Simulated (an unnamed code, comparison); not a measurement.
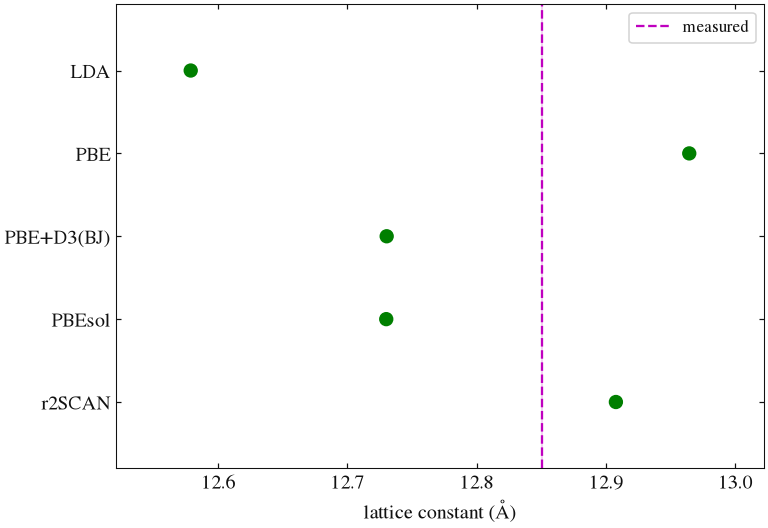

The plot gives the computed lattice constant b (Cmcm, standard setting) by several levels of theory beside the measured value for SrScCuS₃ (KZrCuS3 type, orthorhombic), space group Cmcm (No. 63).

Method: density functional and related methods for the ideal system with static nuclei, beside a published experiment (unnamed code).

The measurement: single-crystal XRD; earlier flux-grown crystal.

Settings: LDA: 420 eV, k mesh 8×8×4, own relaxed cell; PBE: 420 eV, k mesh 8×8×4, own relaxed cell; PBE+D3(BJ): 420 eV, k mesh 8×8×4, own relaxed cell; PBEsol: 420 eV, k mesh 8×8×4, own relaxed cell; r2SCAN: 500 eV, k mesh 8×8×4, own relaxed cell.

What is the measured value?

Answer. The measured value is 12.8504 ± 0.0009 Å.

Which level comes nearest, and how far is each from the measurement?

Answer. Nearest: r2SCAN. From nearest to farthest: r2SCAN 12.91 (+0.4 %); PBE 12.96 (+0.9 %); PBE+D3(BJ) 12.73 (−0.9 %); PBEsol 12.73 (−0.9 %); LDA 12.58 (−2.1 %) (values in Å).

Keep in mind: measured value quoted from an earlier experiment; about the measurement and the calculation: same cell edge in the same Cmcm setting; measured at unstated temperature, computed with static nuclei.

The computed values:

| source | lattice constant (Å) |
| --- | --- |
| LDA | 12.58 |
| PBE | 12.96 |
| PBE+D3(BJ) | 12.73 |
| PBEsol | 12.73 |
| r2SCAN | 12.91 |
| measured | 12.85 |

Wall-clock times with 12 atoms in the input, where recorded: PBE single point, 15 s; PBE cell relaxation (2 runs), 86 s to 3.5 min each; LDA cell relaxation, 4.2 min; PBE+D3(BJ) cell relaxation, 4.2 min; PBEsol cell relaxation, 4.4 min; r2SCAN cell relaxation, 6.7 min. They ran on 4 threads of Arm Neoverse N1. Each time covers all that its run computed. The hosts were shared, and the unnamed code was a development build.
